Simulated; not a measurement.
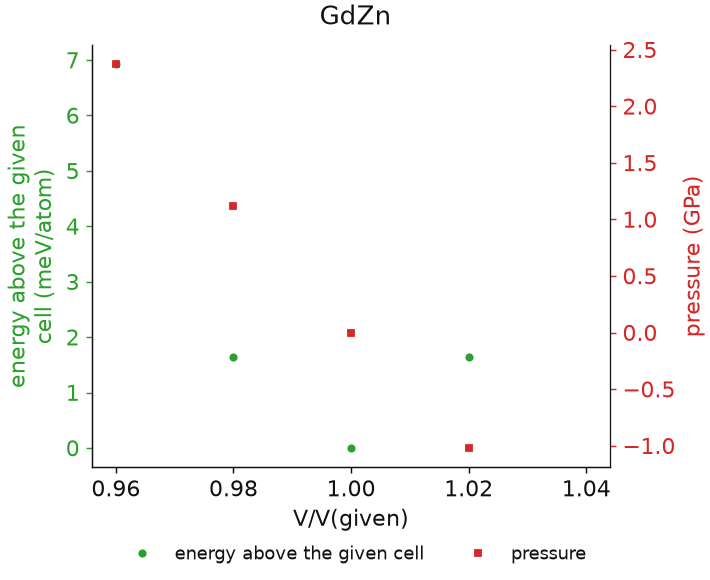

The figure shows the energy above the given cell and pressure against V/V(given) for GdZn, space group Pm-3m (No. 221) (cell built by us, not taken from a database).

Cell as given: a = 3.644 Å, b = 3.644 Å, c = 3.644 Å, α = 90.00°, β = 90.00°, γ = 90.00°; 2 atoms.

Calculation: plane-wave density functional theory, PAW datasets, Gaussian smearing 0.05 eV: equation of state, the given zero-pressure cell scaled in volume with shape and atoms relaxed (as far as symmetry leaves them free). Level: revPBE, collinear spin. Hubbard U_eff: Gd 6 eV. The state reached is ferromagnetic.

- exact exchange fraction: 0
- fraction rule: fixed
- exchange screening: 0 1/Å
- wave cutoff: 420 eV
- k mesh: 8×8×8

V(given) is 24.19 Å³/atom.

The point at V/V(given) 1.04 is left out of the plot. What does the calculation give there?

```csv
V/V(given),energy above the given cell (meV/atom),pressure (GPa)
1.04,6.21,-1.93
```

Keep in mind: filled bands differ between k-points; no spin-orbit coupling, which matters for these elements; state of the open shells carried from another run.

Run times: 5 of the runs behind this (revPBE+U single point; inputs of 2 atoms) took 2.2 to 2.4 s of wall time each (median 2.3 s), on 4 threads of Intel Xeon Platinum 8488C (Sapphire Rapids). The hosts were shared, so the times are rough. The program was a development build.
